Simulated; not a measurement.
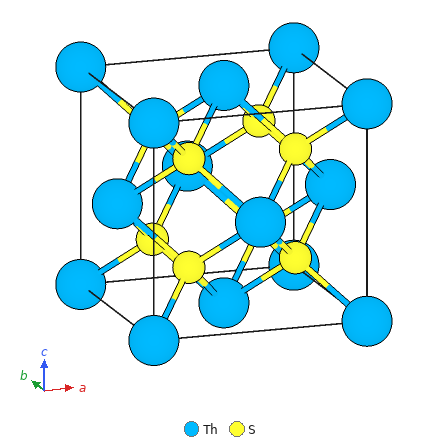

The structure above is drawn in ball-and-stick style and viewed slightly off an axis. The frame is the conventional unit cell; atoms at its boundary are shown with their periodic copies. Cell: a = 6.68 Å, b = 6.68 Å, c = 6.68 Å, α = 90.00°, β = 90.00°, γ = 90.00°.

Starting structure: a structure type filled with these elements by a generator (whether the compound takes this form wasn't checked). Earlier steps of the study may have refined or changed the cell and positions. A calculation with the program used it as input.

Summary of the structure:

This is ThS2. The atoms follow space group Fm-3m (No. 225); the Bravais lattice is face-centred cubic. Its structure type: fluorite (CaF₂ type). The cell has 12 atoms, namely 4 Th, 8 S. The Th atoms are each bonded to eight S in a cubic arrangement at about 2.9 Å. S is linked to four Th in a tetrahedral arrangement at about 2.9 Å. The bonds build a three-dimensional framework.

Results below were computed with DFT r2SCAN, scalar-relativistic, plane waves, PAW; the settings were cutoff 500 eV, k-points about 0.27 Å⁻¹ apart, Gaussian smearing of 0.05 eV, no spin polarisation.

Classify it as metallic or gapped, with the value.

A semiconductor at this level, with a gap of 2.93 eV, indirect.

How charged are the atoms, by the Bader scheme?

Th +2.42 e; S -1.21 e.

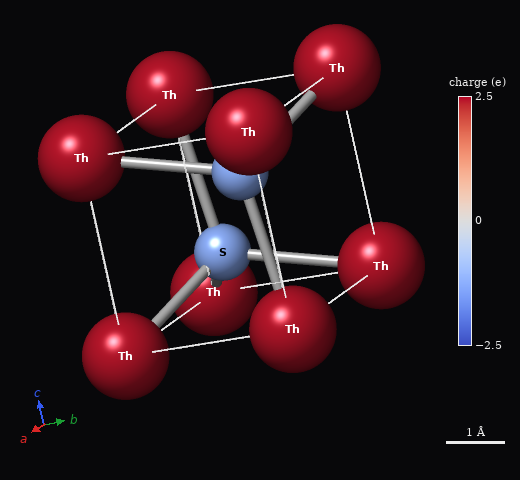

The atoms coloured by those charges. The run's cell of 3 atoms is drawn, so axes and origin can differ from the first picture.

Does the calculation find this structure at rest?

Yes. All forces vanish to within 0.01 eV/Å. The pressure is 0.1 GPa, close to zero.

Timing: the r2SCAN single point behind this (3 atoms in its input) needed 24 s on 4 threads (processor not recorded). The program was a development build.
